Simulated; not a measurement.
**SiC: geometry relaxation (part 2 of 2)**

Continued. System: SiC (4 atoms in the cell). Method: DFT, PBE, plane waves, PAW, no spin polarisation; cutoff 420 eV, 8×8×8 k-mesh, Fermi–Dirac smearing of 0.02 eV. The structure was built on a prototype by a generator.

Geometry of the input (Å; fractional positions):
```
1.5268  0.8815  4.9867
-1.5268  0.8815  4.9867
0.0000  -1.7631  4.9867
C  0.1875  0.1875  0.1875
Si 0.6875  0.6875  0.6875
C  0.8125  0.8125  0.8125
Si 0.3125  0.3125  0.3125
```

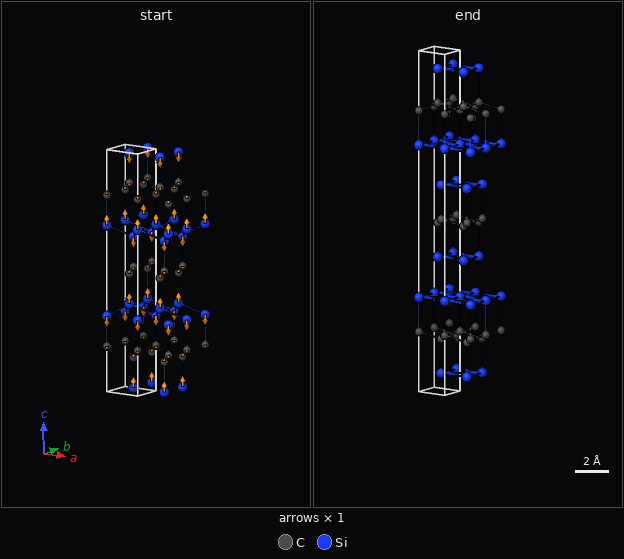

**Figure 1.** Before (left) and after (right) the relaxation, at one scale (ball-and-stick view of the cell 3 times as large as that of the calculation, set on its symmetry axes, repeated 2 × 2 × 1, seen slightly off an axis). The orange arrows give the displacements (without the part carried along by the change of the cell), at true length. The largest moves relative to the cell, 0.76 Å, are those of Si2 and Si4. By element the largest moves are Si 0.76 Å, C 0.25 Å. The volume changes by −1.3 %, with a = b 3.054 → 2.556 Å (−16.3 %), c 14.960 → 21.075 Å (+40.9 %). Distances before and after: Si2–Si4 1.870 → 2.816 Å, Si2–Si2 3.054 → 2.556 Å, C1–C3 1.870 → 1.522 Å, C1–Si4 1.870 → 2.126 Å. Near contacts open: Si2–Si4 (1.87 → 2.82 Å). The space group stays R-3m (No. 166). Over 20 geometry steps the energy falls by 2033 meV per atom. Largest force component: 11 eV/Å at the start, 0.0011 eV/Å at the end. Pressure: 72.12 GPa at the start and 0.02 GPa at the end. The line search rejected the trial step at point 8 (counted from 0) and went back. The basis was re-selected twice at an unchanged geometry, which shifts the energy a little without any move. The energy change given includes the shifts at the re-selections in mid-walk, which come without any move. A last SCF at the same geometry on a re-selected plane-wave basis shifts the energy by next to nothing (0.0 meV per atom). (Atoms are counted from 1 in the order of the input.)

```
basis re-selected at this cell: Δ(F+E_penalty+E_count) = -1.560e-5 eV, ΔP = +0.000 GPa vs the last step (what re-selecting the basis moved, of the pressure what is left beyond the Pulay correction that the steps carried, after the strain that the cell walked since its last selection, with what the two solves' SCF thresholds leave and, on support functions, any second-order correction that the steps lacked; it is no measure of the basis error at this ecutwfc). This SCF's stress stands 1.66e-2 GPa from its target on what of the cell is left free (relax.cell.stress_tol is 5.00e-2 GPa) and its largest allowed force component is 1.14e-3 eV/Å (relax.f_tol is 5.00e-3 eV/Å): within both
SCF converged after 6 iterations
Free energy (F): -1771.686765 eV
Harris-Foulkes:  -1771.686765 eV  (|F-HF|=6.82e-13)
Internal energy: -1771.685443 eV  (E = F + TS)
E sigma→0 (E₀):  -1771.686104 eV
Entropy (-TS):   -0.001322 eV (-0.330 meV/atom)
Fermi energy:    11.628952 eV
--- Per-component energies (eV) ---
  E_band       = 66.561604
  E_kinetic    = 265.177493
  E_local      = -341.090593  (includes V_loc(G=0)·N_el)
  E_nonlocal   = 103.912666
  E_hartree    = 136.043033
  E_xc         = -209.261296
  E_vxc        = -216.435466  (∫ρ·V_xc dr)
  E_paw        = -1222.861165  (= ΣΔE_a)
  E_vpaw       = -17.088586  (= ΣTr[D̂ρ^β])
  E_aug_tail   = 0.000028  (compensation charges beyond the density's cutoff)
  E_ewald      = -503.605609
  E_smearing   = -0.001322  (= −TS)
  E_closure    = 0.000000  (closes the sum)
  Σ components = -1771.686765   (vs F -1771.686765, Δ=0.00e0)
--- Forces (eV/Å), atoms counted from 1 ---
  atom   1  C      0.00000000     0.00000000     0.00037785
  atom   2  Si    -0.00000000     0.00000000    -0.00113645
  atom   3  C      0.00000000    -0.00000000    -0.00037785
  atom   4  Si     0.00000000    -0.00000000     0.00113645
  max |Σ_I F_I| component: 1.85e-17 eV/Å
--- Stress (GPa, compression-positive) ---
        0.016594       0.000000       0.000000
       -0.000000       0.016594      -0.000000
        0.000000      -0.000000       0.014907
  P = ⅓ Tr σ = 0.0160 GPa (0.160 kbar)
--- Band table (eV; the first three rows and the last of 65) ---
  k-point 0: bands = ["-7.8088", "-2.0717", "-1.2330", "5.1541", "6.8546", "9.0231", "9.0231", "16.9543", "17.6364", "18.3520", "18.3520", "20.7310"]
  k-point 1: bands = ["-7.4430", "-1.6476", "-0.7492", "5.4476", "7.3419", "7.5080", "8.3685", "15.9997", "17.8932", "18.7210", "19.2105", "19.4100"]
  k-point 2: bands = ["-6.3575", "-0.3704", "0.6752", "4.3818", "6.3259", "7.1599", "8.6939", "13.0896", "14.4868", "17.4511", "17.9072", "19.1344"]
  k-point 64: bands = ["-7.7918", "-2.8167", "0.8049", "2.0819", "9.0232", "9.0232", "11.0967", "12.0575", "18.3464", "18.3464", "20.2627", "20.6646"]
--- Relaxed structure (21 steps of the walk, 20 accepted, 3 SCFs on fresh bases) ---
  F+E_penalty+E_count = -1771.68676451 eV   max|allowed force component| = 1.136e-3 eV/Å   (the final SCF, on the basis selected at the relaxed cell)
  cell:  # Å, volume = 39.7516 Å³
    - [1.278080269849505, 0.7378999878435616, 7.025016881802009]
    - [-1.2780802698495046, 0.7378999878435616, 7.025016881802009]
    - [1.5715428327399274e-16, -1.4757999756871225, 7.025016881802009]
  atoms:
    - { symbol: C, position: [0.17553143053286455, 0.17553143053286457, 0.17553143053286452] }
    - { symbol: Si, position: [0.7235745100527619, 0.723574510052762, 0.7235745100527619] }
    - { symbol: C, position: [0.8244685694671352, 0.8244685694671354, 0.8244685694671353] }
    - { symbol: Si, position: [0.27642548994723815, 0.27642548994723826, 0.27642548994723815] }
```

File rho_z.tsv
```
# z_ang	rho[e/angstrom^3]
# format = dft-planar-average/11
# lattice	1.278080270	0.737899988	7.025016882
# lattice	-1.278080270	0.737899988	7.025016882
# lattice	0.000000000	-1.475799976	7.025016882
# sites	4
# site	6	0.000000000	0.000000000	3.699333788
# site	14	0.000000000	0.000000000	15.249369445
# site	6	0.000000000	0.000000000	17.375716857
# site	14	0.000000000	0.000000000	5.825681200
0.000000	4.837994e-1
0.398798	4.762818e-1
0.797596	4.559618e-1
1.196393	4.291230e-1
1.595191	4.031353e-1
1.993989	3.819580e-1
2.392787	3.654908e-1
2.791584	3.529212e-1
3.190382	3.447617e-1
3.589180	3.419307e-1
3.987978	3.447617e-1
4.386775	3.529212e-1
4.785573	3.654908e-1
5.184371	3.819580e-1
5.583169	4.031353e-1
5.981966	4.291230e-1
6.380764	4.559618e-1
6.779562	4.762818e-1
```

File v_z.tsv
```
# z_ang	v_es[eV]	v_tot[eV]
# format = dft-planar-average/11
# xc	pbe
# density_cutoff_ev	1680
# datasets	C=:simpson_from_first_knot:soft	Si=:simpson_from_first_knot:soft
# lattice	1.278080270	0.737899988	7.025016882
# lattice	-1.278080270	0.737899988	7.025016882
# lattice	0.000000000	-1.475799976	7.025016882
# sites	4
# site	6	0.000000000	0.000000000	3.699333788
# site	14	0.000000000	0.000000000	15.249369445
# site	6	0.000000000	0.000000000	17.375716857
# site	14	0.000000000	0.000000000	5.825681200
0.000000	1.974228e0	-1.014031e1
0.398798	1.843665e0	-1.031728e1
0.797596	1.455011e0	-1.074422e1
1.196393	1.032488e0	-1.111512e1
1.595191	9.655519e-1	-1.106578e1
1.993989	1.361527e0	-1.050798e1
2.392787	2.092065e0	-9.597168e0
2.791584	2.874723e0	-8.608197e0
3.190382	3.419854e0	-7.867330e0
3.589180	3.605195e0	-7.601350e0
3.987978	3.419854e0	-7.867330e0
4.386775	2.874723e0	-8.608197e0
4.785573	2.092065e0	-9.597168e0
5.184371	1.361527e0	-1.050798e1
5.583169	9.655519e-1	-1.106578e1
5.981966	1.032488e0	-1.111512e1
6.380764	1.455011e0	-1.074422e1
6.779562	1.843665e0	-1.031728e1
```

Trajectory as extended XYZ (Å, eV, eV/Å), 18 of the 24 frames kept, from step=1 to step=24
```
4
Lattice="1.5268 0.8815 4.9867 -1.5268 0.8815 4.9867 0.0000 -1.7631 4.9867" Properties=species:S:1:pos:R:3:forces:R:3 step=1 energy=-1763.55433 pressure_GPa=72.12
C     0.0000    0.0000    2.8050    0.0000   0.0000  -2.7693
Si    0.0000    0.0000   10.2850    0.0000   0.0000  10.7637
C     0.0000    0.0000   12.1550    0.0000   0.0000   2.7693
Si    0.0000    0.0000    4.6750    0.0000   0.0000 -10.7637
4
Lattice="1.6012 0.9245 5.0952 -1.6012 0.9245 5.0952 0.0000 -1.8489 5.0952" Properties=species:S:1:pos:R:3:forces:R:3 step=2 energy=-1767.31621 pressure_GPa=17.31
C     0.0000    0.0000    2.7438    0.0000   0.0000   1.0793
Si    0.0000    0.0000   10.6645    0.0000   0.0000   3.8439
C     0.0000    0.0000   12.5419    0.0000   0.0000  -1.0793
Si    0.0000    0.0000    4.6212    0.0000   0.0000  -3.8439
4
Lattice="1.5788 0.9115 5.4854 -1.5788 0.9115 5.4854 0.0000 -1.8231 5.4854" Properties=species:S:1:pos:R:3:forces:R:3 step=4 energy=-1768.06229 pressure_GPa=-3.99
C     0.0000    0.0000    2.9776    0.0000   0.0000  -0.0330
Si    0.0000    0.0000   11.6108    0.0000   0.0000   0.0043
C     0.0000    0.0000   13.4787    0.0000   0.0000   0.0330
Si    0.0000    0.0000    4.8455    0.0000   0.0000  -0.0043
4
Lattice="1.5216 0.8785 5.7295 -1.5216 0.8785 5.7295 0.0000 -1.7570 5.7295" Properties=species:S:1:pos:R:3:forces:R:3 step=5 energy=-1768.49988 pressure_GPa=-9.58
C     0.0000    0.0000    3.1243    0.0000   0.0000  -0.8879
Si    0.0000    0.0000   12.1957    0.0000   0.0000   0.2332
C     0.0000    0.0000   14.0641    0.0000   0.0000   0.8879
Si    0.0000    0.0000    4.9927    0.0000   0.0000  -0.2332
4
Lattice="1.4549 0.8400 5.9787 -1.4549 0.8400 5.9787 0.0000 -1.6800 5.9787" Properties=species:S:1:pos:R:3:forces:R:3 step=6 energy=-1769.34837 pressure_GPa=-12.32
C     0.0000    0.0000    3.2631    0.0000   0.0000  -2.0825
Si    0.0000    0.0000   12.8087    0.0000   0.0000  -0.4559
C     0.0000    0.0000   14.6730    0.0000   0.0000   2.0825
Si    0.0000    0.0000    5.1275    0.0000   0.0000   0.4559
4
Lattice="1.3208 0.7626 6.4708 -1.3208 0.7626 6.4708 0.0000 -1.5251 6.4708" Properties=species:S:1:pos:R:3:forces:R:3 step=8 energy=-1771.07475 pressure_GPa=-0.37
C     0.0000    0.0000    3.5039    0.0000   0.0000  -2.5665
Si    0.0000    0.0000   14.0369    0.0000   0.0000  -1.0310
C     0.0000    0.0000   15.9086    0.0000   0.0000   2.5665
Si    0.0000    0.0000    5.3755    0.0000   0.0000   1.0310
4
Lattice="1.2465 0.7197 6.4853 -1.2465 0.7197 6.4853 0.0000 -1.4394 6.4853" Properties=species:S:1:pos:R:3:forces:R:3 step=9 energy=-1770.38773 pressure_GPa=31.91 accepted=F
C     0.0000    0.0000    3.2827    0.0000   0.0000   3.2056
Si    0.0000    0.0000   14.0895    0.0000   0.0000  -1.4667
C     0.0000    0.0000   16.1732    0.0000   0.0000  -3.2056
Si    0.0000    0.0000    5.3663    0.0000   0.0000   1.4667
4
Lattice="1.3006 0.7509 6.5890 -1.3006 0.7509 6.5890 0.0000 -1.5018 6.5890" Properties=species:S:1:pos:R:3:forces:R:3 step=10 energy=-1771.37372 pressure_GPa=-0.03
C     0.0000    0.0000    3.4861    0.0000   0.0000   0.6397
Si    0.0000    0.0000   14.2560    0.0000   0.0000   0.3679
C     0.0000    0.0000   16.2810    0.0000   0.0000  -0.6397
Si    0.0000    0.0000    5.5111    0.0000   0.0000  -0.3679
4
Lattice="1.2816 0.7399 6.8171 -1.2816 0.7399 6.8171 0.0000 -1.4798 6.8171" Properties=species:S:1:pos:R:3:forces:R:3 step=12 energy=-1771.46993 pressure_GPa=0.14
C     0.0000    0.0000    3.6139    0.0000   0.0000   0.0099
Si    0.0000    0.0000   14.7931    0.0000   0.0000   0.0406
C     0.0000    0.0000   16.8375    0.0000   0.0000  -0.0099
Si    0.0000    0.0000    5.6583    0.0000   0.0000  -0.0406
4
Lattice="1.2825 0.7404 6.8148 -1.2825 0.7404 6.8148 0.0000 -1.4809 6.8148" Properties=species:S:1:pos:R:3:forces:R:3 step=13 energy=-1771.47004 pressure_GPa=-0.08
C     0.0000    0.0000    3.6130    0.0000   0.0000   0.0115
Si    0.0000    0.0000   14.7893    0.0000   0.0000   0.0214
C     0.0000    0.0000   16.8313    0.0000   0.0000  -0.0115
Si    0.0000    0.0000    5.6551    0.0000   0.0000  -0.0214
4
Lattice="1.2825 0.7405 6.8129 -1.2825 0.7405 6.8129 0.0000 -1.4809 6.8129" Properties=species:S:1:pos:R:3:forces:R:3 step=15 energy=-1771.47010 pressure_GPa=-0.01
C     0.0000    0.0000    3.6127    0.0000   0.0000  -0.0011
Si    0.0000    0.0000   14.7868    0.0000   0.0000   0.0002
C     0.0000    0.0000   16.8260    0.0000   0.0000   0.0011
Si    0.0000    0.0000    5.6520    0.0000   0.0000  -0.0002
4
Lattice="1.2825 0.7405 6.8129 -1.2825 0.7405 6.8129 0.0000 -1.4809 6.8129" Properties=species:S:1:pos:R:3:forces:R:3 step=16 energy=-1771.64928 pressure_GPa=2.86
C     0.0000    0.0000    3.6127    0.0000   0.0000  -0.1425
Si    0.0000    0.0000   14.7868    0.0000   0.0000  -0.0744
C     0.0000    0.0000   16.8260    0.0000   0.0000   0.1425
Si    0.0000    0.0000    5.6520    0.0000   0.0000   0.0744
4
Lattice="1.2816 0.7399 6.9473 -1.2816 0.7399 6.9473 0.0000 -1.4799 6.9473" Properties=species:S:1:pos:R:3:forces:R:3 step=17 energy=-1771.67846 pressure_GPa=0.30
C     0.0000    0.0000    3.6703    0.0000   0.0000  -0.0819
Si    0.0000    0.0000   15.0877    0.0000   0.0000  -0.0578
C     0.0000    0.0000   17.1716    0.0000   0.0000   0.0819
Si    0.0000    0.0000    5.7542    0.0000   0.0000   0.0578
4
Lattice="1.2778 0.7378 7.0317 -1.2778 0.7378 7.0317 0.0000 -1.4755 7.0317" Properties=species:S:1:pos:R:3:forces:R:3 step=19 energy=-1771.68431 pressure_GPa=-0.04
C     0.0000    0.0000    3.7038    0.0000   0.0000  -0.0079
Si    0.0000    0.0000   15.2692    0.0000   0.0000  -0.0280
C     0.0000    0.0000   17.3912    0.0000   0.0000   0.0079
Si    0.0000    0.0000    5.8258    0.0000   0.0000   0.0280
4
Lattice="1.2789 0.7384 7.0186 -1.2789 0.7384 7.0186 0.0000 -1.4767 7.0186" Properties=species:S:1:pos:R:3:forces:R:3 step=20 energy=-1771.68439 pressure_GPa=-0.14
C     0.0000    0.0000    3.6949    0.0000   0.0000   0.0519
Si    0.0000    0.0000   15.2362    0.0000   0.0000  -0.0197
C     0.0000    0.0000   17.3608    0.0000   0.0000  -0.0519
Si    0.0000    0.0000    5.8196    0.0000   0.0000   0.0197
4
Lattice="1.2780 0.7379 7.0214 -1.2780 0.7379 7.0214 0.0000 -1.4758 7.0214" Properties=species:S:1:pos:R:3:forces:R:3 step=21 energy=-1771.68463 pressure_GPa=0.01
C     0.0000    0.0000    3.6978    0.0000   0.0000  -0.0044
Si    0.0000    0.0000   15.2409    0.0000   0.0000   0.0021
C     0.0000    0.0000   17.3664    0.0000   0.0000   0.0044
Si    0.0000    0.0000    5.8233    0.0000   0.0000  -0.0021
4
Lattice="1.2781 0.7379 7.0250 -1.2781 0.7379 7.0250 0.0000 -1.4758 7.0250" Properties=species:S:1:pos:R:3:forces:R:3 step=23 energy=-1771.68675 pressure_GPa=0.02
C     0.0000    0.0000    3.6993    0.0000   0.0000   0.0004
Si    0.0000    0.0000   15.2494    0.0000   0.0000  -0.0011
C     0.0000    0.0000   17.3757    0.0000   0.0000  -0.0004
Si    0.0000    0.0000    5.8257    0.0000   0.0000   0.0011
4
Lattice="1.2781 0.7379 7.0250 -1.2781 0.7379 7.0250 0.0000 -1.4758 7.0250" Properties=species:S:1:pos:R:3:forces:R:3 step=24 energy=-1771.68676 pressure_GPa=0.02
C     0.0000    0.0000    3.6993    0.0000   0.0000   0.0004
Si    0.0000    0.0000   15.2494    0.0000   0.0000  -0.0011
C     0.0000    0.0000   17.3757    0.0000   0.0000  -0.0004
Si    0.0000    0.0000    5.8257    0.0000   0.0000   0.0011
```

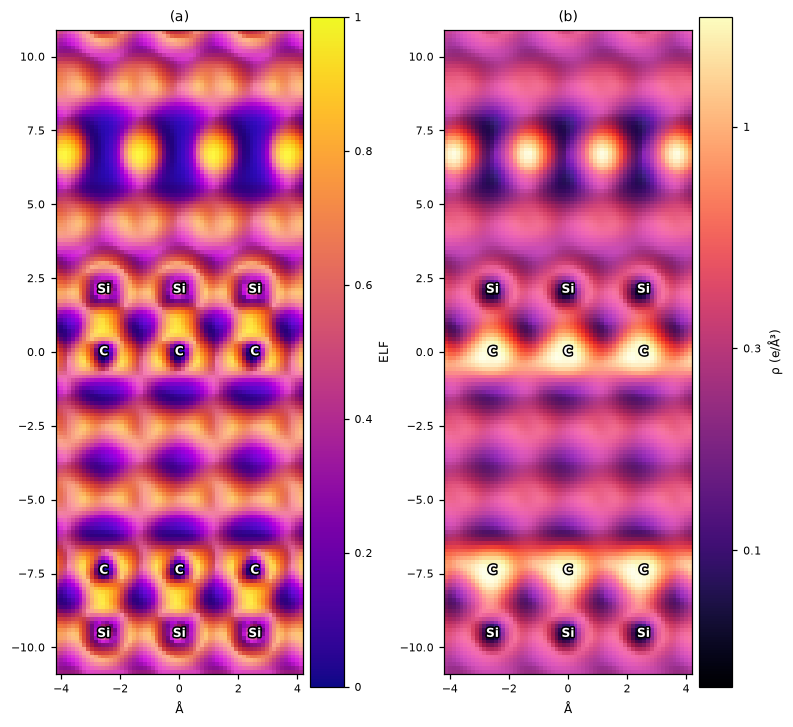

**Figure 2.** (a) electron localisation function; (b) valence charge density (pseudo) on the (100) plane of the conventional cell. The section cuts through C and Si sites. Si–C (2.13 Å): ρ is about 0.59 e/Å³ halfway; the ELF peaks at about 0.90 between the atoms (localised, shared-pair bonding). Si–Si (2.56 Å): the density is about 0.37 e/Å³ at the midpoint, a local maximum along the line; the ELF peaks at about 0.75 between the atoms, which marks localised, shared-pair bonding. Away from the nuclei the density in this plane falls to 0.08 e/Å³ at its lowest. In a PAW calculation such maps are meaningful between the atoms, not at the nuclei.

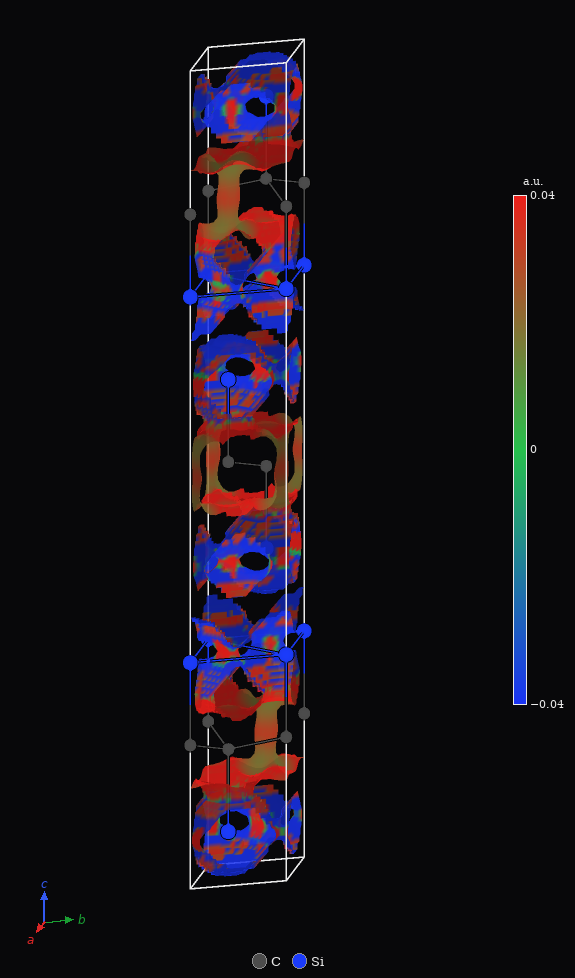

**Figure 3.** Non-covalent interaction (NCI) plot: the surface where the reduced density gradient is 0.6, for densities under 0.05 a.u., coloured by sign(λ₂)ρ; seen slightly off an axis. The outline is the cell set on symmetry axes.

The PBE relaxation behind this (4 atoms in its input) took 30 s of wall time on 2 threads of Arm Neoverse V1, with a peak memory of 0.34 GiB. The command was `dft run input.yaml --threads 2 --pin off --max-ram 2211MiB --backend cpu --events-out ev --progress --plain --runs-dir out`. The host was shared, so the time is rough. The program was a development build.
